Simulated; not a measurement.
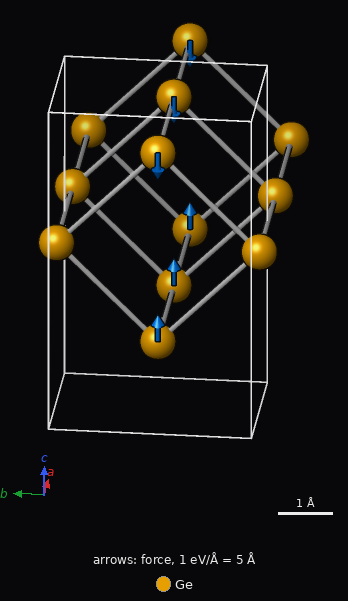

Starting geometry of a crystal of Ge (a generated structure, set up in Pmmm) with the computed forces as blue arrows. A ball-and-stick model of the cell of the calculation, repeated 3 × 1 × 1 with one cell outlined, seen from a free direction.

Theory: DFT PBE, scalar-relativistic, plane waves, PAW.

The input:
```yaml
crystal:
  lattice:
    - [2.6386025231, 0.0, 0.0]
    - [0.0, 3.8122048612, 0.0]
    - [0.0, 0.0, 6.4550116111]
  atoms:
    - { symbol: Ge, position: [0.5, 0.5, 0.7969999458] }
    - { symbol: Ge, position: [0.5, 0.5, 0.2030000542] }
    - { symbol: Ge, position: [0.5, 0.0, 0.5] }
basis:
  ecutwfc: 420
kpoints:
  mp_grid: { grid: [18, 12, 8] }
hamiltonian:
  xc: pbe
scf:
  occupations: { method: gaussian, width: 0.1 }
output:
  forces: true
  stress: true
  eigenvalues: true
relax:
  adjacent_minimum: "off"
  f_tol: 0.01
  max_steps: 80
  cell: { stress_tol: 0.05 }
```

Launched with:
```bash
dft run input.yaml --threads 1 --pin off --max-ram 2560MiB --backend cpu --events-out ev --progress --plain --runs-dir out
```

Q: Is this structure relaxed? If not, where do the atoms go?

A: It isn't relaxed: the largest force vector, on Ge atoms, is 0.11 eV/Å. The atoms end up moving mostly along the starting forces (cosine between the two patterns 1.00). The largest moves relative to the cell, 0.097 Å, are those of Ge1 and Ge2. Ge1 goes along −c. The volume changes by +2.7 %, with a 2.639 → 2.734 Å (+3.6 %), b 3.812 → 4.121 Å (+8.1 %), c 6.455 → 5.919 Å (−8.3 %). Among the contacts that change: Ge1–Ge1 2.639 → 2.734 Å, Ge1–Ge3 2.703 → 2.647 Å, Ge1–Ge2 2.621 → 2.598 Å. Among the angles between lasting bonds that change: Ge3–Ge1–Ge3 89.7° → 102.3°, Ge1–Ge3–Ge2 90.3° → 77.7°, Ge2–Ge1–Ge3 135.2° → 128.9°. The space group stays Pmmm (No. 47). Over 9 accepted moves (12 points after the start) the energy falls by 59.3 meV per cell of the calculation. Largest force component: 0.11 eV/Å at the start, 0.0015 eV/Å at the end. The pressure goes from 0.09 to −0.03 GPa. The line search rejected the trial step at point 6 of the run, counted from 0. At 2 points the geometry stayed and the basis and grid were re-selected for the new cell (energy shift of 1.3 meV per cell of the calculation at most each time). The run took 5.3 min on 1 thread of Arm Neoverse V2 (shared host), peak memory 0.68 GiB.
